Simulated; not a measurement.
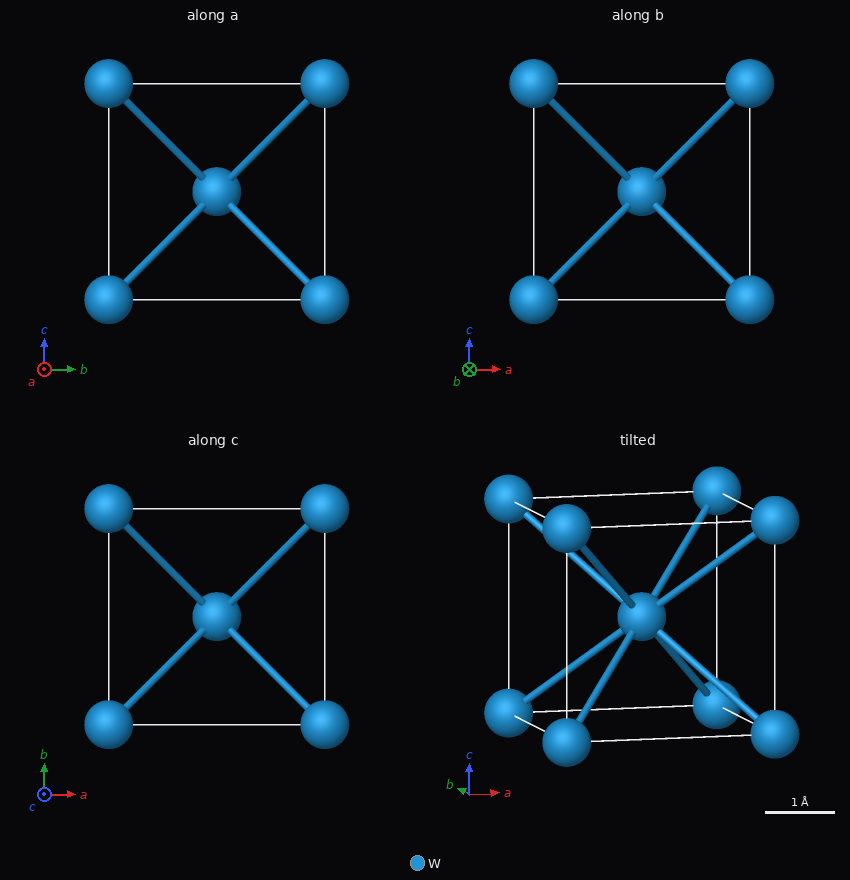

Structure drawing (ball-and-stick), viewed along the a axis, along the b axis, along the c axis and slightly off an axis. Lines trace the edges of the conventional unit cell.

Lattice parameters: a = 3.150 Å, b = 3.150 Å, c = 3.150 Å, α = 90.00°, β = 90.00°, γ = 90.00°. Put a along x and b in the xy plane.

> Write down what is shown as a POSCAR file.

```
W
1.0
     3.150    0.000    0.000
     0.000    3.150    0.000
     0.000    0.000    3.150
W
2
Direct
  0.0000 0.0000 0.0000
  0.5000 0.5000 0.5000
```

Its origin is the standard structure of this element. The cell was then set to another volume. A calculation with the program used it as input.

At this level of theory the cell isn't at rest (compressed, at 6 GPa), so its distances can differ from those at equilibrium, the more so the softer the solid.

Timing: a run of the r2SCAN single point behind this needed 2.4 s (wall time) on 2 threads (processor not recorded). The program was a development build.
